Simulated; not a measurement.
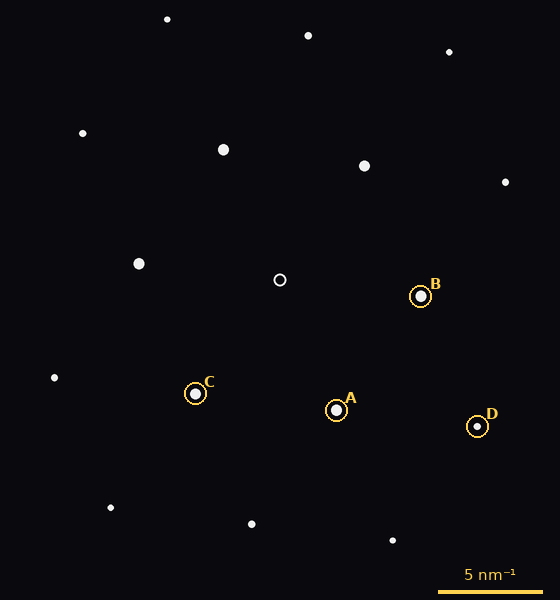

The pattern is a kinematic simulation for 100 kV electrons (no multiple scattering; isotropic B = 0.5 Å²). The zone axis points towards the electron source and the pattern is seen from the source side.

Crystal: Ti, space group Fm-3m (No. 225), a = 4.13 Å. Structure: the input geometry of an electronic-structure calculation (not necessarily at equilibrium); the starting structure was generated, so it need not be a known form of this composition.

```cif
data_structure
_symmetry_space_group_name_H-M 'Fm-3m'
_symmetry_Int_Tables_number 225
_cell_length_a 4.1333
_cell_length_b 4.1333
_cell_length_c 4.1333
_cell_angle_alpha 90.000
_cell_angle_beta 90.000
_cell_angle_gamma 90.000
_cell_volume 70.61
loop_
_atom_site_label
_atom_site_type_symbol
_atom_site_symmetry_multiplicity
_atom_site_Wyckoff_symbol
_atom_site_fract_x
_atom_site_fract_y
_atom_site_fract_z
_atom_site_occupancy
Ti1 Ti 4 a 0.00000 0.00000 0.00000 1
```

Spot A is indexed -2 0 2 and spot B 0 -2 2.

Q: Index the other marked spots.

A: C = A − B = -2 2 0 (d = 1.461 Å). D = A + B = -2 -2 4 (d = 0.844 Å).

Q: Which zone axis is this?

A: The cross product of A and B is parallel to [111]; every spot obeys hu + kv + lw = 0.

Timing: the PBE single point behind this took 0.28 s of wall time on 4 threads (processor not recorded). The program was a development build.
